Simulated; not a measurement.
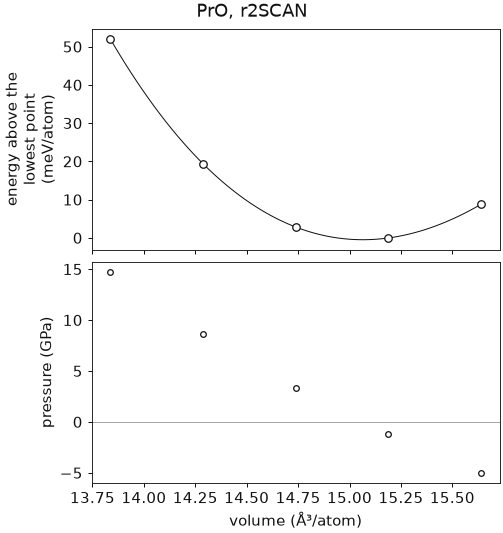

The plot gives the computed energy above the lowest point and pressure against volume for PrO, space group Fm-3m (No. 225) (one of a set of cubic test structures, which need not be the stable phase).

How it was computed, with a development build: equation of state of a cubic crystal from periodic Kohn-Sham density functional theory without spin, third-order Birch-Murnaghan fit to the free energies; pressure corrected for the finite basis. Level: r2SCAN.

```tsv
setting	value
structure type	rock salt
atoms in cell	2
space group number	225
lattice centring	face-centred primitive
k mesh	12×12×12
occupation method	Fermi–Dirac
occupation width	0.1 eV
wave cutoff	700 eV
datasets	hard PAW
density tolerance	1e-09 eV
bands	24
density cutoff ratio	4
search for lower states	default
xc grid level	2
```

What equilibrium volume and bulk modulus follow from the curve?

A third-order Birch–Murnaghan fit gives V0 = 15.06 Å³/atom, B0 = 145 GPa and B′ = 4.3.

How does the pressure vary with volume?

It falls from 14.8 GPa at volume 13.84 Å³/atom to −5.0 GPa at 15.64 Å³/atom, and changes sign near 15.07 Å³/atom.

Caveats: open f shell treated without spin; open f shell, state may not be the lowest; pseudopotentials made with PBE, not this functional.
